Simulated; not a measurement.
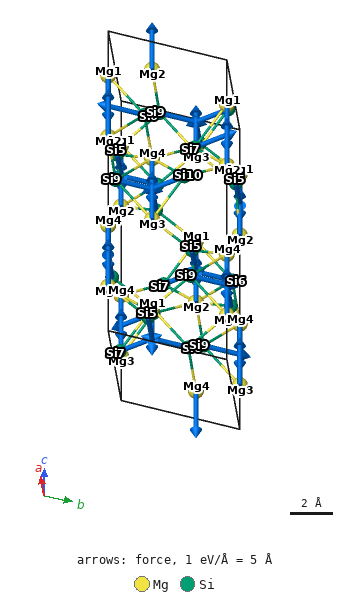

Starting geometry of solid Mg2Si3 (built on the corundum_167 type) (coarse preliminary run) with the computed forces as blue arrows. A ball-and-stick model of the conventional cell (3 times the calculation's cell), seen from a free direction. Lengths and directions refer to the drawn axes.

Case: corundum type (R-3c, No. 167).

Theory: DFT PBE, scalar-relativistic, plane waves, PAW. (plane-wave cutoff 420 eV; k-point mesh 3 × 3 × 3; occupations gaussian; smearing width 0.1 eV; no spin polarisation; cell and atoms relaxed; force threshold 0.04 eV/Å; at most 70 steps)

**Is this structure relaxed? If not, where do the atoms go?**

It isn't relaxed: the largest force vector, on Mg atoms, is 0.55 eV/Å. The final displacements follow the starting forces only in part (cosine between the two patterns 0.45). The largest moves relative to the cell, 0.48 Å, are those of Si atoms. Largest moves by element: Si 0.48 Å, Mg 0.23 Å. The drawn cell changes as follows: a = b 6.301 → 6.079 Å (−3.5 %), c 17.203 → 22.036 Å (+28.1 %); the volume changes by +19.2 %. Near-neighbour distances that change, for instance: Si–Si 3.342 → 2.391 Å, Mg–Si 2.456 → 2.692 Å, Mg–Si 2.610 → 2.842 Å. Bond angles that change, for instance: Mg–Si–Mg 84.7° → 121.9°, Si–Mg–Si 164.2° → 144.1°, Mg–Si–Mg 120.4° → 103.9°. The space group stays R-3c (No. 167). The energy falls by 640 meV per atom in 9 accepted moves (12 points after the start). Largest force component: 0.55 eV/Å at the start, 0.0088 eV/Å at the end. The pressure goes from 10.80 to 0.07 GPa. The line search rejected the trial step at point 5 of the run, counted from 0. At 2 points the geometry stayed and the basis and grid were re-selected for the new cell (energy shift of 6.9 meV per atom at most each time). The run took 44 s on 1 thread of Arm Neoverse V2 (shared host), peak memory 0.52 GiB.
